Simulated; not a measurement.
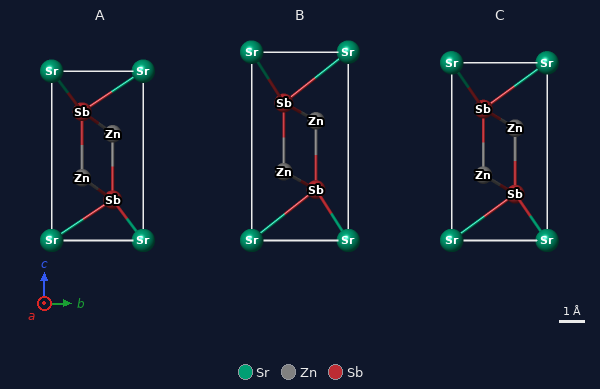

3 geometries from one relaxation of solid SrZn2Sb2 (built on the CaAl2Si2 type type), in shuffled order. A ball-and-stick model of the cell of the calculation, seen along the a axis.

Theory: DFT, PBEsol, plane waves, PAW. Set-up: plane-wave cutoff 420 eV; k-point mesh 6 × 6 × 4; occupations fermi dirac; smearing width 0.03 eV; no spin polarisation; cell and atoms relaxed; force threshold 0.01 eV/Å; at most 120 steps.

> Put them in the order of the run, from the start to the converged end.

A, C, B. They are steps 0, 1, 8, at +1.209 eV per cell of the calculation, +0.185 eV per cell of the calculation relative to the last. Over 6 accepted moves (8 points after the start) the energy falls by 1.209 eV per cell of the calculation. The largest force component goes from 1.2 to 0.0015 eV/Å. The pressure goes from 15.00 to 0.02 GPa. The SCF was repeated twice at an unchanged geometry on a basis and grid sized afresh for the cell, which shifted the energy by 11.5 meV per cell of the calculation at most. The largest moves relative to the cell, 0.23 Å, are those of Sb atoms. Largest moves by element: Sb 0.23 Å, Zn 0.04 Å. Sr stays in place. The volume changes by +23.8 %, with a = b 4.253 → 4.487 Å (+5.5 %), c 6.805 → 7.570 Å (+11.2 %). Some distances before and after: Sb–Sr 2.949 → 3.300 Å, Sb–Zn 2.654 → 2.762 Å, Sb–Zn 2.610 → 2.688 Å. Bond angles that change, for instance: Sb–Sr–Sb 92.3° → 85.7°, Sb–Sr–Sb 87.7° → 94.3°, Sb–Zn–Sb 109.8° → 105.5°. The space group stays P-3m1 (No. 164). Cost: 29 s on 2 threads of Arm Neoverse V2 (shared host), peak memory 0.49 GiB.
